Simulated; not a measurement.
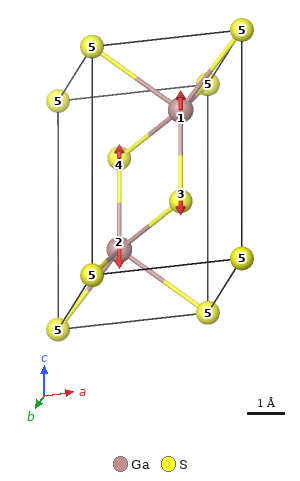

A relaxation of crystalline Ga2S3 (built on the La2O3-164 type type). The starting structure is drawn; red arrows show the displacements (the part carried along by the change of the cell is left out), at their true length.

A ball-and-stick model of the cell of the calculation, seen from a free direction.

These are results of DFT, PBEsol, plane waves, PAW, not measurements.

Input
```yaml
crystal:
  lattice:
    - [4.3330873, 0.0, 0.0]
    - [-2.16654365, 3.75256368, 0.0]
    - [0.0, 0.0, 6.73750312]
  atoms:
    - { symbol: Ga, position: [0.66666667, 0.33333333, 0.75376432] }
    - { symbol: Ga, position: [0.33333333, 0.66666667, 0.24623568] }
    - { symbol: S, position: [0.66666667, 0.33333333, 0.35410935] }
    - { symbol: S, position: [0.33333333, 0.66666667, 0.64589065] }
    - { symbol: S, position: [0.0, 0.0, 0.0] }
kpoints:
  mp_grid: { grid: [6, 6, 4] }
hamiltonian:
  xc: pbesol
scf:
  occupations: { method: fermi_dirac, width: 0.03 }
relax:
  f_tol: 0.01
  cell: {}
  max_steps: 120
```

Launched with:
```bash
dft run input.yaml --threads 2 --pin off --max-ram 2211MiB --backend cpu --events-out ev --progress --plain --runs-dir out
```

Q: Which element moves most?

A: Gallium: up to 0.58 Å, against 0.42 Å for sulfur.

Q: What did the optimiser do to the structure, and how much energy did it gain?

A: The largest moves relative to the cell, 0.58 Å, are those of Ga1 and Ga2. Ga1 goes along +c. By element the largest moves are Ga 0.58 Å, S 0.42 Å. Cell: a = b 4.333 → 3.518 Å (−18.8 %), c 6.738 → 9.186 Å (+36.3 %). Volume −10.1 %. Some distances before and after: Ga1–S3 2.693 → 4.675 Å, Ga1–S5 3.002 → 2.638 Å, Ga1–S4 2.605 → 2.332 Å. Near contacts open: Ga1–S3 (2.69 → 4.67 Å), Ga2–S4 (2.69 → 4.67 Å). Bond angles that change, for instance: Ga1–S4–Ga1 112.5° → 97.9°, S4–Ga1–S4 112.5° → 97.9°. The space group stays P-3m1 (No. 164). After 19 accepted moves (22 points after the start) the energy has fallen by 620 meV per atom. Largest force component: 0.23 eV/Å at the start, 0.00014 eV/Å at the end. Pressure: −9.95 GPa at the start and 0.00 GPa at the end. At 3 points the geometry stayed and the basis and grid were re-selected for the new cell (energy shift of 10.3 meV per atom at most each time).

Limits of the set-up: without a dispersion correction the spacing of layers or molecules that only dispersion holds together is unreliable.

Timing: the PBEsol relaxation behind this (5 atoms in its input) needed 1.8 min on 2 threads of Intel Xeon at 2.5 GHz (Skylake/Cascade Lake), with a peak memory of 0.44 GiB. The host was shared, and the program was a development build.
